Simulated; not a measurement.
Geometry relaxation, with input and output: Al$_{6}$Ru (part 1 of 2)

The run: geometry relaxation of Al$_{6}$Ru (Pmmm, 7 atoms in the cell). Method and program: DFT PBE, scalar-relativistic, plane waves, PAW, no spin polarisation.

The structure was made by a generator; it need not be a known phase. It belongs to a series of runs on one base structure; here: random cell with space group Pmmm (No. 47). Figures and captions count atoms from 1; the log counts them from 0 in places.

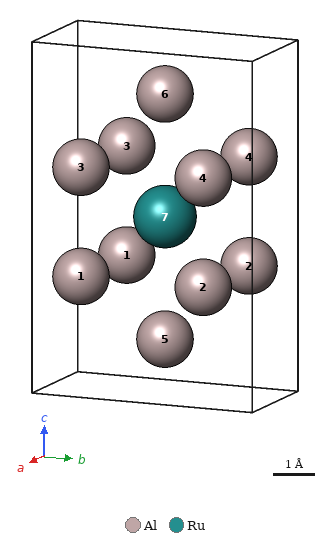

The starting structure (spheres-only view of the cell of the calculation, seen slightly off an axis; atoms are numbered from 1 in the order of the input).

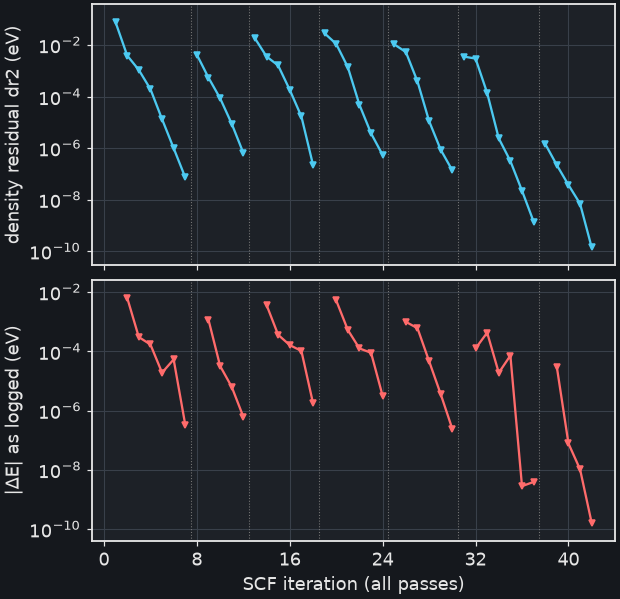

Convergence of the self-consistent field: density residual dr2 and size of the energy change against the SCF iteration. The dotted lines part the SCF passes of the relaxation: geometry steps, rejected trials and re-solves on a re-selected basis. The 7 passes take 5 to 7 iterations each, 42 in all.

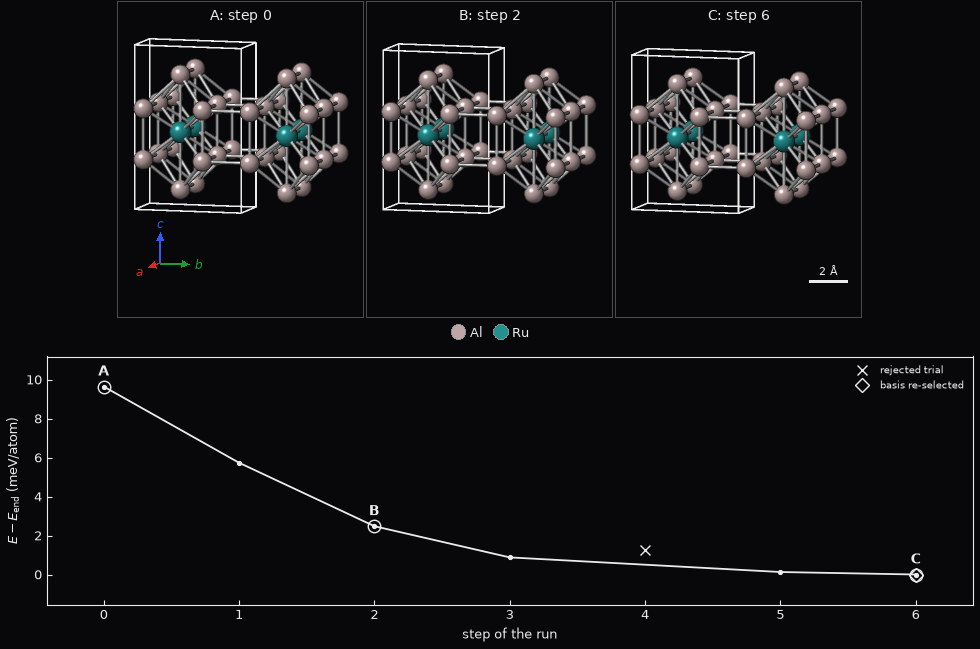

Frames of the relaxation (ball-and-stick view of the cell of the calculation, repeated 2 × 2 × 1, seen slightly off an axis) above the curves, on which the letters mark them (the first geometry is step 0 here and step 1 in the log).

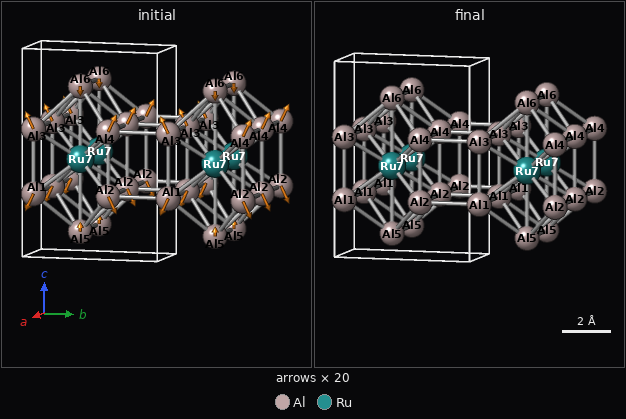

Before (left) and after (right) the relaxation, at one scale (ball-and-stick view of the cell of the calculation, repeated 2 × 2 × 1, seen slightly off an axis). The orange arrows give the displacements (without the part carried along by the change of the cell), magnified 20 times. Over 5 geometry steps the energy falls by 9.5 meV per atom. Largest force component: 0.19 eV/Å at the start, 0.021 eV/Å at the end. Pressure: 0.14 GPa at the start and −0.10 GPa at the end. The line search rejected the trial step at point 4 (counted from 0) and went back. The largest moves relative to the cell, 0.042 Å, are those of Al1, Al2, Al3 and Al4. Ru stays in place. Cell: a 2.834 → 2.968 Å (+4.7 %), b 5.956 → 5.963 Å (+0.1 %), c 8.889 → 8.357 Å (−6.0 %). Volume −1.4 %. Distances before and after: Al5–Ru7 3.103 → 2.895 Å, Al1–Al1 2.834 → 2.968 Å, Ru7–Ru7 2.834 → 2.968 Å, Al5–Al6 2.684 → 2.567 Å. The space group stays Pmmm (No. 47). A last SCF at the same geometry on a re-selected plane-wave basis shifts the energy by −0.1 meV per atom. (Atoms are counted from 1 in the order of the input.)

The input that produced these results follows, with the program's output.

## Input file
```yaml
crystal:
  lattice:
    - [2.8342549173, 0.0, 0.0]
    - [0.0, 5.9556717491, 0.0]
    - [0.0, 0.0, 8.8890571073]
  atoms:
    - { symbol: Al, position: [0.0, 0.2225297681, 0.3444797804] }
    - { symbol: Al, position: [0.0, 0.7774702319, 0.3444797804] }
    - { symbol: Al, position: [0.0, 0.2225297681, 0.6555202196] }
    - { symbol: Al, position: [0.0, 0.7774702319, 0.6555202196] }
    - { symbol: Al, position: [0.5, 0.5, 0.1509679621] }
    - { symbol: Al, position: [0.5, 0.5, 0.8490320379] }
    - { symbol: Ru, position: [0.5, 0.5, 0.5] }
basis:
  ecutwfc: 420
kpoints:
  mp_grid: { grid: [6, 4, 2] }
hamiltonian:
  xc: pbe
scf:
  occupations: { method: gaussian, width: 0.1 }
  lower_state_search: "off"
output:
  forces: true
  stress: true
  eigenvalues: true
relax:
  adjacent_minimum: "off"
  f_tol: 0.04
  max_steps: 70
  cell: { stress_tol: 0.4 }
```

Launch command:
```bash
dft run input.yaml --threads 1 --pin off --max-ram 2560MiB --backend cpu --events-out ev --progress --plain --runs-dir out
```

## Output
```
Engine: dft, x86_64-unknown-linux-gnu
Pseudopotentials: kind: paw
Pseudopotential: Al, paw, valence charge 3, recommended cutoff 420 eV (normal), Al.paw
Pseudopotential: Ru, paw, valence charge 16, recommended cutoff 420 eV (normal), Ru.paw
Functional definition: PBE
  parameter kappa = 0.804
  parameter beta = 0.06672455060314922
  exchange = pbe_x(kappa = kappa, mu = beta*pi^2/3)
  correlation = pbe_c(beta = beta)
Crystal: 7 atoms, lattice volume = 150.046 Å³
Basis set: ecut = 420 eV, 2939 PW (Γ), exchange–correlation on 40×80×120 points (8 copies of the dense FFT grid, shifted against one another)
Bands: 24, of which v1, the nominal top of the filled ones, is band 17 counted from 1 (16 counted from 0)
Symmetry: 8 space group operations
Space group: Pmmm (ITA 47), of the structure as read, at distance tolerance 5.3e-5 Å
k-points: 24 of 48
Non-local potential: Al, projectors of the file, l = 0: 2, l = 1: 2, l = 2: 1
Non-local potential: Ru, projectors of the file, l = 0: 3, l = 1: 2, l = 2: 2, l = 3: 1
PAW form: soft (Blöchl's): semilocal exchange-correlation on the pseudo side does not see the compensation charge
PAW one-centre angular grid: Al, 110 points (default); XC on 64 Gauss nodes
PAW one-centre angular grid: Ru, 590 points (default); XC on 64 Gauss nodes
Initial density: superposition of atomic densities (neutral atoms: chi_scale 0, normalization atom), corrected by the library's trained network
Initial wavefunctions: pseudopotential atomic-orbital guess
Functional: x = pbe(κ = 0.804, μ = 0.2195149727645171), c = pbe(β = 0.06672455060314922)
SCF iter   1: F=—  HF=-9103.475140 eV  |F-HF|=—  |Δ(HF+E_count)|=         —  Δρ=5.70e-3  dr2=7.59e-2  ethr=1.77e-3  ⟨swp⟩=7.1  Hψ=3019  notcnv=0
preconditioner: auto → LDOS  [metal: Δε(μ)=0.016 eV  Ē_g=5.869 eV  σ=0.100 eV  W_gap=0.09  n_scr=18 (ndim 8)  ℏωp=15.5 eV  f_vac=0.062  D(μ)=4.71/eV (n_scr^D=32)  β→1.0]
SCF iter   2: F=—  HF=-9103.468738 eV  |F-HF|=—  |Δ(HF+E_count)|=   6.40e-3  Δρ=1.84e-3  dr2=3.91e-3  ethr=2.23e-4  ⟨swp⟩=1.3  Hψ=846  notcnv=0  defer=2
SCF iter   3: F=—  HF=-9103.469042 eV  |F-HF|=—  |Δ(HF+E_count)|=   3.04e-4  Δρ=8.03e-4  dr2=1.08e-3  ethr=1.15e-5  ⟨swp⟩=2.3  Hψ=912  notcnv=0  defer=2
SCF iter   4: F=—  HF=-9103.468871 eV  |F-HF|=—  |Δ(HF+E_count)|=   1.71e-4  Δρ=2.41e-4  dr2=1.95e-4  ethr=3.18e-6  ⟨swp⟩=2.3  Hψ=901  notcnv=0  defer=2
SCF iter   5: F=—  HF=-9103.468852 eV  |F-HF|=—  |Δ(HF+E_count)|=   1.92e-5  Δρ=8.83e-5  dr2=1.34e-5  ethr=5.72e-7  ⟨swp⟩=2.2  Hψ=807  notcnv=0  defer=2
SCF iter   6: F=—  HF=-9103.468906 eV  |F-HF|=—  |Δ(HF+E_count)|=   5.34e-5  Δρ=2.70e-5  dr2=9.99e-7  ethr=3.94e-8  ⟨swp⟩=2.2  Hψ=894  notcnv=0  defer=2
SCF iter   7: F=-9103.468906 eV  HF=-9103.468906 eV  |F-HF|=1.68e-8  |Δ(HF+E_count)|=   3.33e-7  Δρ=6.51e-6  dr2=7.33e-8  ethr=2.94e-10  ⟨swp⟩=9.7  Hψ=3053  notcnv=0
SCF 1 converged in 7 iterations: F = -9103.468906 eV  dr2 = 7.33e-8
  greatest PAW one-centre occupation: 0.998 electrons in one spin orbital (limit 2), on the Ru atom at site 6 (counted from 0), in its partial waves of l = 0
relax step   1: F+E_penalty+E_count = -9103.46890591 eV  Δ(F+E_penalty+E_count) = +0.000e0 eV  max|allowed force component| = 1.911e-1 eV/Å  Δτ_max = 0.0000 Å  P = +0.140 GPa  Ω = 150.046 Å³  (7 SCF iters, dr2 threshold 1.00e-7 eV, accepted)
Crystal: 7 atoms, lattice volume = 150.578 Å³
Basis set: ecut = 420 eV, 2935 PW (Γ), exchange–correlation on 40×80×120 points (8 copies of the dense FFT grid, shifted against one another)
Initial density: handed on by an earlier stage of this run
Initial wavefunctions: those handed on with the density
iter 1 solved again at ethr=1.28e-5 eV; its pass at ethr=3.10e-3 eV (dr2=4.36e-3 eV) is discarded
SCF iter   1: F=—  HF=-9103.497413 eV  |F-HF|=—  |Δ(HF+E_count)|=         —  Δρ=1.56e-3  dr2=4.22e-3  ethr=1.28e-5  ⟨swp⟩=2.0  Hψ=3783  notcnv=0
preconditioner: auto → LDOS  [metal: Δε(μ)=0.019 eV  Ē_g=5.901 eV  σ=0.100 eV  W_gap=0.11  n_scr=16 (ndim 8)  ℏωp=15.4 eV  f_vac=0.062  D(μ)=3.83/eV (n_scr^D=18)  β→1.0]
SCF iter   2: F=—  HF=-9103.496246 eV  |F-HF|=—  |Δ(HF+E_count)|=   1.17e-3  Δρ=5.86e-4  dr2=5.43e-4  ethr=1.24e-5  ⟨swp⟩=2.0  Hψ=865  notcnv=0
SCF iter   3: F=—  HF=-9103.496279 eV  |F-HF|=—  |Δ(HF+E_count)|=   3.23e-5  Δρ=2.01e-4  dr2=8.65e-5  ethr=1.60e-6  ⟨swp⟩=2.1  Hψ=889  notcnv=0
SCF iter   4: F=—  HF=-9103.496272 eV  |F-HF|=—  |Δ(HF+E_count)|=   6.37e-6  Δρ=6.39e-5  dr2=8.87e-6  ethr=2.54e-7  ⟨swp⟩=2.1  Hψ=836  notcnv=0
SCF iter   5: F=-9103.496273 eV  HF=-9103.496273 eV  |F-HF|=1.02e-7  |Δ(HF+E_count)|=   6.23e-7  Δρ=2.08e-5  dr2=6.55e-7  ethr=2.06e-9  ⟨swp⟩=5.1  Hψ=3030  notcnv=0
SCF 2 converged in 5 iterations: F = -9103.496273 eV  dr2 = 6.55e-7
relax step   2: F+E_penalty+E_count = -9103.49627281 eV  Δ(F+E_penalty+E_count) = -2.737e-2 eV  max|allowed force component| = 7.788e-2 eV/Å  Δτ_max = 0.0282 Å  P = -0.186 GPa  Ω = 150.578 Å³  energy of the carried Pulay correction = -1.592e-4 eV  (5 SCF iters, dr2 threshold 7.00e-7 eV, accepted)
Crystal: 7 atoms, lattice volume = 149.531 Å³
Basis set: ecut = 420 eV, 2911 PW (Γ), exchange–correlation on 40×80×120 points (8 copies of the dense FFT grid, shifted against one another)
iter 1 solved again at ethr=5.33e-5 eV; its pass at ethr=3.10e-3 eV (dr2=1.81e-2 eV) is discarded
SCF iter   1: F=—  HF=-9103.522651 eV  |F-HF|=—  |Δ(HF+E_count)|=         —  Δρ=2.63e-3  dr2=1.82e-2  ethr=5.33e-5  ⟨swp⟩=1.5  Hψ=3834  notcnv=0
preconditioner: auto → LDOS  [metal: Δε(μ)=0.069 eV  Ē_g=5.931 eV  σ=0.100 eV  W_gap=0.37  n_scr=16 (ndim 8)  ℏωp=15.5 eV  f_vac=0.057  D(μ)=3.49/eV (n_scr^D=14)  β→1.0]
SCF iter   2: F=—  HF=-9103.518963 eV  |F-HF|=—  |Δ(HF+E_count)|=   3.69e-3  Δρ=1.31e-3  dr2=3.59e-3  ethr=5.33e-5  ⟨swp⟩=2.3  Hψ=826  notcnv=0
SCF iter   3: F=—  HF=-9103.519326 eV  |F-HF|=—  |Δ(HF+E_count)|=   3.63e-4  Δρ=7.84e-4  dr2=1.61e-3  ethr=1.06e-5  ⟨swp⟩=2.1  Hψ=846  notcnv=0
SCF iter   4: F=—  HF=-9103.519163 eV  |F-HF|=—  |Δ(HF+E_count)|=   1.63e-4  Δρ=2.43e-4  dr2=1.82e-4  ethr=4.74e-6  ⟨swp⟩=1.9  Hψ=767  notcnv=0
SCF iter   5: F=—  HF=-9103.519059 eV  |F-HF|=—  |Δ(HF+E_count)|=   1.04e-4  Δρ=9.36e-5  dr2=1.70e-5  ethr=5.36e-7  ⟨swp⟩=2.2  Hψ=844  notcnv=0
SCF iter   6: F=-9103.519057 eV  HF=-9103.519057 eV  |F-HF|=3.68e-8  |Δ(HF+E_count)|=   1.81e-6  Δρ=1.25e-5  dr2=2.27e-7  ethr=2.06e-9  ⟨swp⟩=5.7  Hψ=3101  notcnv=0
the search or the solves at the SCF's close seem to have found levels that the self-consistency loop had missed (the run counts 2). By its estimate they hold under 1e-12 electrons; where the run keeps them, the occupations were computed again with them
SCF 3 converged in 6 iterations: F = -9103.519057 eV  dr2 = 2.27e-7
relax step   3: F+E_penalty+E_count = -9103.51905697 eV  Δ(F+E_penalty+E_count) = -2.278e-2 eV  max|allowed force component| = 2.468e-1 eV/Å  Δτ_max = 0.0179 Å  P = -0.080 GPa  Ω = 149.531 Å³  energy of the carried Pulay correction = +1.545e-4 eV  (6 SCF iters, dr2 threshold 7.00e-7 eV, accepted)
Crystal: 7 atoms, lattice volume = 148.507 Å³
Basis set: ecut = 420 eV, 2863 PW (Γ), exchange–correlation on 40×80×120 points (8 copies of the dense FFT grid, shifted against one another)
iter 1 solved again at ethr=8.34e-5 eV; its pass at ethr=3.10e-3 eV (dr2=2.84e-2 eV) is discarded
SCF iter   1: F=—  HF=-9103.536228 eV  |F-HF|=—  |Δ(HF+E_count)|=         —  Δρ=2.91e-3  dr2=2.85e-2  ethr=8.34e-5  ⟨swp⟩=1.4  Hψ=3777  notcnv=0
preconditioner: auto → LDOS  [metal: Δε(μ)=0.079 eV  Ē_g=5.925 eV  σ=0.100 eV  W_gap=0.40  n_scr=18 (ndim 8)  ℏωp=15.5 eV  f_vac=0.051  D(μ)=2.98/eV (n_scr^D=14)  β→1.0]
SCF iter   2: F=—  HF=-9103.531002 eV  |F-HF|=—  |Δ(HF+E_count)|=   5.23e-3  Δρ=1.95e-3  dr2=1.10e-2  ethr=8.34e-5  ⟨swp⟩=2.0  Hψ=857  notcnv=0
SCF iter   3: F=—  HF=-9103.530471 eV  |F-HF|=—  |Δ(HF+E_count)|=   5.30e-4  Δρ=7.71e-4  dr2=1.39e-3  ethr=3.22e-5  ⟨swp⟩=2.0  Hψ=806  notcnv=0
SCF iter   4: F=—  HF=-9103.530346 eV  |F-HF|=—  |Δ(HF+E_count)|=   1.26e-4  Δρ=1.89e-4  dr2=4.81e-5  ethr=4.09e-6  ⟨swp⟩=2.3  Hψ=861  notcnv=0
SCF iter   5: F=—  HF=-9103.530256 eV  |F-HF|=—  |Δ(HF+E_count)|=   8.99e-5  Δρ=6.93e-5  dr2=3.76e-6  ethr=1.41e-7  ⟨swp⟩=2.1  Hψ=976  notcnv=0
SCF iter   6: F=-9103.530259 eV  HF=-9103.530259 eV  |F-HF|=3.87e-8  |Δ(HF+E_count)|=   3.13e-6  Δρ=1.91e-5  dr2=5.43e-7  ethr=2.06e-9  ⟨swp⟩=7.5  Hψ=2780  notcnv=0
SCF 4 converged in 6 iterations: F = -9103.530259 eV  dr2 = 5.43e-7
  greatest PAW one-centre occupation: 0.999 electrons in one spin orbital (limit 2), on the Ru atom at site 6 (counted from 0), in its partial waves of l = 0
relax step   4: F+E_penalty+E_count = -9103.53025871 eV  Δ(F+E_penalty+E_count) = -1.120e-2 eV  max|allowed force component| = 1.025e-1 eV/Å  Δτ_max = 0.0206 Å  P = -0.190 GPa  Ω = 148.507 Å³  energy of the carried Pulay correction = +4.636e-4 eV  (6 SCF iters, dr2 threshold 7.00e-7 eV, accepted)
Crystal: 7 atoms, lattice volume = 146.102 Å³
Basis set: ecut = 420 eV, 2823 PW (Γ), exchange–correlation on 40×80×120 points (8 copies of the dense FFT grid, shifted against one another)
iter 1 solved again at ethr=3.13e-5 eV; its pass at ethr=3.10e-3 eV (dr2=1.07e-2 eV) is discarded
```

Timing: the PBE cell relaxation behind this (7 atoms in its input) needed 19 s of wall time on one thread of Intel Xeon 6975P-C (Granite Rapids), with a peak memory of 0.44 GiB. The host was shared, and the program was a development build.
